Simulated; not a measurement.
# Geometry relaxation, with input and output: Al3GaN4 (part 2 of 2)

Al3GaN4 (Amm2, 8 atoms in the cell); DFT, r2SCAN, plane waves, PAW, no spin polarisation; cutoff 500 eV, 8×4×4 k-mesh, Fermi–Dirac smearing of 0.02 eV. The structure was built on a prototype by a generator; it need not be a known phase. The geometry comes from this level: PBE.

Geometry of the input (Å; fractional positions):
```
3.1402  0.0000  0.0000
0.0000  3.1400  4.4357
0.0000  -3.1400  4.4357
Al 0.0000  0.0001  0.0001
Al 0.5000  0.0005  0.4996
Al 0.5000  0.4996  0.0005
Ga 0.0000  0.4999  0.4999
N  0.5000  0.1251  0.1251
N  0.0000  0.1163  0.6277
N  0.0000  0.6277  0.1163
N  0.5000  0.6308  0.6308
```

```
basis re-selected at this cell: Δ(F+E_penalty+E_count) = +7.522e-4 eV, ΔP = +0.003 GPa vs the last step (what re-selecting the basis moved, of the pressure what is left beyond the Pulay correction that the steps carried, after the strain that the cell walked since its last selection, with what the two solves' SCF thresholds leave and, on support functions, any second-order correction that the steps lacked; it is no measure of the basis error at this ecutwfc). This SCF's stress stands 3.49e-3 GPa from its target on what of the cell is left free (relax.cell.stress_tol is 5.00e-2 GPa) and its largest allowed force component is 5.60e-4 eV/Å (relax.f_tol is 5.00e-3 eV/Å): within both
SCF converged after 5 iterations
Free energy (F): -6961.668418 eV
Harris-Foulkes:  -6961.668418 eV  (|F-HF|=6.00e-11)
Internal energy: -6961.668418 eV  (E = F + TS)
E sigma→0 (E₀):  -6961.668418 eV
Fermi energy:    9.456406 eV
--- Per-component energies (eV) ---
  E_band       = 6.259107
  E_kinetic    = 728.404639
  E_local      = -3160.593637  (includes V_loc(G=0)·N_el)
  E_nonlocal   = 639.213700
  E_hartree    = 1397.867283
  E_xc         = -418.289954
  E_vxc        = -501.053108  (∫ρ·V_xc dr)
  E_paw        = -3944.465038  (= ΣΔE_a)
  E_vpaw       = -522.489173  (= ΣTr[D̂ρ^β])
  E_aug_tail   = 0.000041  (compensation charges beyond the density's cutoff)
  E_vtau       = 27.042102  (kinetic-family band-sum trace: ∫τ·v_τ [+ j·A + Jᵃ·Aᵃ] dr)
  E_ewald      = -2202.853799
  E_core_change = -0.951652  (= ΣΔE_core)
  E_smearing   = -0.000000  (= −TS)
  E_closure    = 0.000000  (closes the sum)
  Σ components = -6961.668418   (vs F -6961.668418, Δ=0.00e0)
--- Forces (eV/Å), atoms counted from 1 ---
  atom   1  Al     0.00000000     0.00000000     0.00030322
  atom   2  Al     0.00000000     0.00055950     0.00000379
  atom   3  Al     0.00000000    -0.00055950     0.00000379
  atom   4  Ga     0.00000000     0.00000000    -0.00041070
  atom   5  N     -0.00000000     0.00000000     0.00012627
  atom   6  N     -0.00000000    -0.00021292    -0.00026452
  atom   7  N     -0.00000000     0.00021292    -0.00026452
  atom   8  N     -0.00000000     0.00000000     0.00039128
  max |Σ_I F_I| component: 1.11e-4 eV/Å
--- Stress (GPa, compression-positive) ---
        0.003491       0.000000       0.000000
        0.000000      -0.001856       0.000000
        0.000000       0.000000      -0.001178
  P = ⅓ Tr σ = 0.0002 GPa (0.002 kbar)
--- Band table (eV; the first three rows and the last of 35) ---
  k-point 0: bands = ["-8.5837", "-7.1432", "-7.1005", "-6.2747", "-5.7104", "-5.6033", "-5.5171", "-5.0298", "-4.7568", "0.9843", "1.3697", "2.2518", "5.3522", "5.3525", "6.6985", "6.7077", "6.8162", "6.8211", "7.4429", "7.4754", "7.5657", "11.4123", "11.4975", "14.3922", "15.1945", "16.4418", "17.8944", "17.9681", "18.8537"]
  k-point 1: bands = ["-8.3780", "-7.2980", "-7.0884", "-6.4031", "-5.7107", "-5.6042", "-5.5173", "-5.1430", "-4.8366", "1.4442", "2.0544", "2.5280", "4.8179", "5.5313", "6.0252", "6.2600", "6.5122", "6.8285", "6.8306", "7.3840", "7.4651", "12.2134", "12.4865", "14.5474", "15.4666", "16.4856", "17.1810", "18.1946", "19.2942"]
  k-point 2: bands = ["-7.9534", "-7.7054", "-7.0637", "-6.5243", "-5.7110", "-5.6095", "-5.5174", "-5.2356", "-4.8933", "2.0720", "2.5180", "3.7168", "4.2466", "4.7925", "4.9941", "5.9554", "6.0409", "6.9045", "6.9106", "7.2847", "7.3475", "13.5271", "13.8426", "14.0431", "14.2043", "17.1760", "17.9121", "18.6051", "19.1298"]
  k-point 34: bands = ["-7.3383", "-6.9195", "-6.6776", "-6.1398", "-5.6327", "-5.5465", "-5.2410", "-4.8557", "-4.4978", "0.9157", "1.3639", "2.0517", "2.4774", "5.3629", "5.3665", "5.3752", "5.3797", "6.6965", "6.7393", "6.9155", "6.9177", "11.3529", "11.3740", "13.9937", "15.1872", "16.1007", "16.9062", "17.8899", "18.0242"]
--- Relaxed structure (4 steps of the walk, 4 accepted, 1 SCFs on fresh bases) ---
  F+E_penalty+E_count = -6961.66841793 eV   max|allowed force component| = 5.595e-4 eV/Å   (the final SCF, on the basis selected at the relaxed cell)
  cell:  # Å, volume = 85.2865 Å³
    - [3.1136267590174023, 0.0, 0.0]
    - [0.0, 3.11352816546387, 4.3987656279934555]
    - [0.0, -3.11352816546387, 4.3987656279934555]
  atoms:
    - { symbol: Al, position: [1.1978733560397607e-36, 0.00013208669417109122, 0.00013208669417109122] }
    - { symbol: Al, position: [0.49999999999999994, 0.0004927555395620176, 0.4995782772738155] }
    - { symbol: Al, position: [0.49999999999999994, 0.4995782772738155, 0.0004927555395620176] }
    - { symbol: Ga, position: [1.1978733560397607e-36, 0.4998438299884989, 0.4998438299884989] }
    - { symbol: N, position: [0.49999999999999994, 0.12512057569363996, 0.12512057569363996] }
    - { symbol: N, position: [1.1978733560397607e-36, 0.11691180204182983, 0.6275140330230627] }
    - { symbol: N, position: [-6.468516122614707e-36, 0.6275140330230627, 0.11691180204182983] }
    - { symbol: N, position: [0.49999999999999994, 0.6304066397454197, 0.6304066397454197] }
```

### File rho_z.tsv
```
# z_ang	rho[e/angstrom^3]
# format = dft-planar-average/11
# lattice	3.113626759	0.000000000	0.000000000
# lattice	0.000000000	3.113528165	4.398765628
# lattice	0.000000000	-3.113528165	4.398765628
# sites	8
# site	13	0.000000000	0.000000000	0.001162037
# site	13	1.556813380	-1.553916829	2.199695271
# site	13	1.556813380	1.553916829	2.199695271
# site	31	0.000000000	0.000000000	4.397391717
# site	7	1.556813380	0.000000000	1.100752175
# site	7	0.000000000	-1.589774428	3.274554776
# site	7	-0.000000000	1.589774428	3.274554776
# site	7	1.556813380	0.000000000	5.546022117
0.000000	3.473432e-1
0.134729	4.557380e-1
0.269459	5.728862e-1
0.404188	6.700010e-1
0.538917	7.212991e-1
0.673647	7.198180e-1
0.808376	6.730368e-1
0.943105	5.895690e-1
1.077835	4.824237e-1
1.212564	3.754937e-1
1.347294	2.891752e-1
1.482023	2.281145e-1
1.616752	1.889579e-1
1.751482	1.687420e-1
1.886211	1.670920e-1
2.020940	1.903598e-1
2.155670	2.604693e-1
2.290399	4.244319e-1
2.425128	7.224576e-1
2.559858	1.085116e0
2.694587	1.304486e0
2.829316	1.253814e0
2.964046	1.057604e0
3.098775	9.001095e-1
3.233504	8.215028e-1
3.368234	7.724855e-1
3.502963	7.151405e-1
3.637692	6.339996e-1
3.772422	5.278755e-1
3.907151	4.149257e-1
4.041881	3.183581e-1
4.176610	2.468090e-1
4.311339	1.971195e-1
4.446069	1.641631e-1
4.580798	1.437494e-1
4.715527	1.345964e-1
4.850257	1.386759e-1
4.984986	1.592992e-1
5.119715	1.995055e-1
5.254445	2.615719e-1
```

### Trajectory as extended XYZ (Å, eV, eV/Å), 5 frames, from step=1 to step=5
```
8
Lattice="3.1402 0.0000 0.0000 0.0000 3.1400 4.4357 0.0000 -3.1400 4.4357" Properties=species:S:1:pos:R:3:forces:R:3 step=1 energy=-6961.63317 pressure_GPa=-5.00
Al    0.0000    0.0000    0.0010    0.0000   0.0000  -0.0085
Al    1.5701   -1.5670    2.2182    0.0000  -0.0110   0.0002
Al    1.5701    1.5670    2.2182    0.0000   0.0110   0.0002
Ga    0.0000    0.0000    4.4346    0.0000   0.0000   0.0071
N     1.5701    0.0000    1.1100    0.0000   0.0000   0.0002
N     0.0000   -1.6057    3.3002    0.0000   0.0633   0.0459
N     0.0000    1.6057    3.3002    0.0000  -0.0633   0.0459
N     1.5701    0.0000    5.5960    0.0000   0.0000  -0.0912
8
Lattice="3.1252 0.0000 0.0000 0.0000 3.1252 4.4147 0.0000 -3.1252 4.4147" Properties=species:S:1:pos:R:3:forces:R:3 step=2 energy=-6961.66214 pressure_GPa=-2.24
Al    0.0000    0.0000    0.0010    0.0000   0.0000  -0.0011
Al    1.5626   -1.5597    2.2077    0.0000  -0.0025  -0.0002
Al    1.5626    1.5597    2.2077    0.0000   0.0025  -0.0002
Ga    0.0000    0.0000    4.4135    0.0000   0.0000   0.0001
N     1.5626    0.0000    1.1047    0.0000   0.0000  -0.0016
N     0.0000   -1.5959    3.2861    0.0000   0.0083   0.0079
N     0.0000    1.5959    3.2861    0.0000  -0.0083   0.0079
N     1.5626    0.0000    5.5666    0.0000   0.0000  -0.0130
8
Lattice="3.1132 0.0000 0.0000 0.0000 3.1130 4.3982 0.0000 -3.1130 4.3982" Properties=species:S:1:pos:R:3:forces:R:3 step=3 energy=-6961.66917 pressure_GPa=0.09
Al    0.0000    0.0000    0.0013    0.0000   0.0000  -0.0024
Al    1.5566   -1.5535    2.1994    0.0000  -0.0036  -0.0003
Al    1.5566    1.5535    2.1994    0.0000   0.0036  -0.0003
Ga    0.0000    0.0000    4.3968    0.0000   0.0000   0.0026
N     1.5566    0.0000    1.1005    0.0000   0.0000   0.0020
N     0.0000   -1.5894    3.2742    0.0000  -0.0019  -0.0031
N     0.0000    1.5894    3.2742    0.0000   0.0019  -0.0031
N     1.5566    0.0000    5.5452    0.0000   0.0000   0.0045
8
Lattice="3.1136 0.0000 0.0000 0.0000 3.1135 4.3988 0.0000 -3.1135 4.3988" Properties=species:S:1:pos:R:3:forces:R:3 step=4 energy=-6961.66917 pressure_GPa=-0.00
Al    0.0000    0.0000    0.0012    0.0000   0.0000   0.0003
Al    1.5568   -1.5539    2.1997    0.0000   0.0006   0.0000
Al    1.5568    1.5539    2.1997    0.0000  -0.0006   0.0000
Ga    0.0000    0.0000    4.3974    0.0000   0.0000  -0.0004
N     1.5568    0.0000    1.1008    0.0000   0.0000   0.0001
N     0.0000   -1.5898    3.2746    0.0000  -0.0002  -0.0003
N     0.0000    1.5898    3.2746    0.0000   0.0002  -0.0003
N     1.5568    0.0000    5.5460    0.0000   0.0000   0.0004
8
Lattice="3.1136 0.0000 0.0000 0.0000 3.1135 4.3988 0.0000 -3.1135 4.3988" Properties=species:S:1:pos:R:3:forces:R:3 step=5 energy=-6961.66842 pressure_GPa=0.00
Al    0.0000    0.0000    0.0012    0.0000   0.0000   0.0003
Al    1.5568   -1.5539    2.1997    0.0000   0.0006   0.0000
Al    1.5568    1.5539    2.1997    0.0000  -0.0006   0.0000
Ga    0.0000    0.0000    4.3974    0.0000   0.0000  -0.0004
N     1.5568    0.0000    1.1008    0.0000   0.0000   0.0001
N     0.0000   -1.5898    3.2746    0.0000  -0.0002  -0.0003
N     0.0000    1.5898    3.2746    0.0000   0.0002  -0.0003
N     1.5568    0.0000    5.5460    0.0000   0.0000   0.0004
```

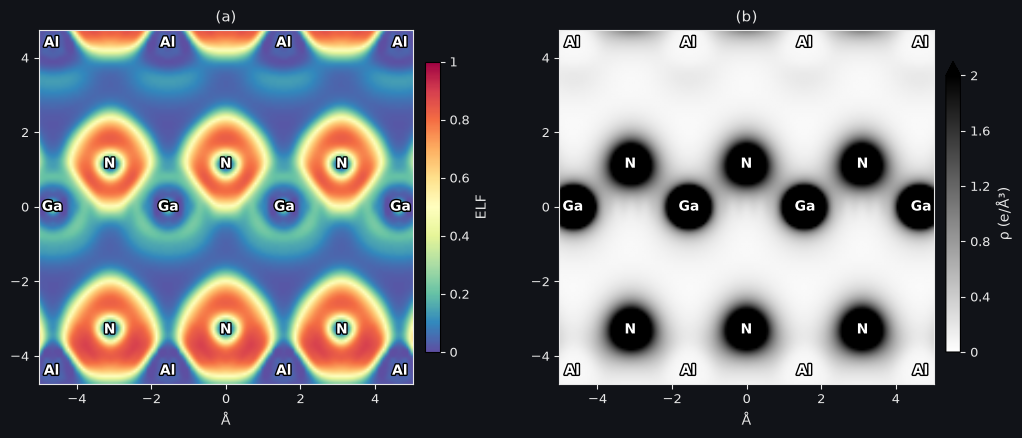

**Figure 1.** (a) ELF; (b) valence charge density (pseudo) on the (010) plane of the conventional cell. Atoms in the plane: Al, Ga and N. Ga–N (1.93 Å): ρ at the midpoint is about 0.76 e/Å³; the ELF is about 0.45 at the midpoint. Away from the nuclei the density in this plane falls to 0.05 e/Å³ at its lowest. In a PAW calculation such maps are meaningful between the atoms, not at the nuclei.

### Summary

```json
{"quantity": "outcome", "value": "converged"}
{"quantity": "space group (tolerance 0.01 Å)", "value": "Amm2 (38)"}
{"quantity": "electrons treated", "value": "42"}
{"quantity": "free energy", "value": "−6961.6684 eV"}
{"quantity": "Fermi energy", "value": "9.456 eV"}
{"quantity": "gap on the k-point mesh", "value": "3.79 eV"}
{"quantity": "pressure", "value": "0.00 GPa"}
{"quantity": "final volume", "value": "85.29 Å³"}
{"quantity": "largest force (length of the vector) at the end", "value": "0.001 eV/Å"}
{"quantity": "final cell", "value": "a = 3.114 Å, b = 5.389 Å, c = 5.389 Å, α = 70.58°, β = 90.00°, γ = 90.00°"}
{"quantity": "wall time", "value": "7.1 s (CPU time 27 s)"}
{"quantity": "peak memory", "value": "0.63 GiB"}
```

Hardware used: 4 threads of AMD EPYC 9R45 (Zen 5). The host was shared with other jobs. The program was a development build.
